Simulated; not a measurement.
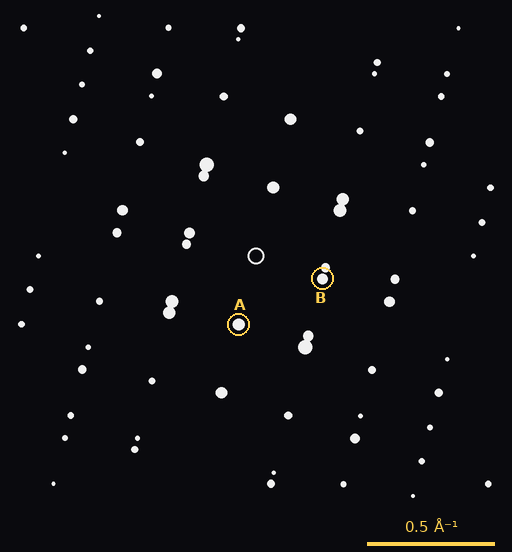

Kinematic zone-axis pattern, calculated for 200 keV electrons with B = 0.3 Å². Two individuals of a reflection twin are superposed (a geometric construction: whether this twin forms is not tested; the second individual is smaller and so fainter). Crystal: LaBi, space group P6_3/mmc (No. 194), a = 4.87 Å, c = 6.78 Å (hexagonal axes), zone axis [211]. Structure: the input geometry of an electronic-structure calculation (not necessarily at equilibrium); the starting structure was generated, so it need not be a known form of this composition.

In the first individual spot A is 0 -1 1 and spot B is 1 -1 -1.

**On which plane is the crystal twinned?**

(01-1). The spot positions of the combined pattern are mirror-symmetric about the row through 0 1 -1 (d = 3.580 Å), which both individuals share, while a single individual has only symmetry 2mm without that mirror line. Friedel's law adds a mirror line at right angles, along which no low-index reflection lies.

**Which other reflections coincide?**

Within the frame only the reflections of the common row coincide.

Cost: the PBEsol cell relaxation behind this (4 atoms in its input) was stopped at its time limit after 2.7 min of wall time on 4 threads (processor not recorded). The program was a development build.
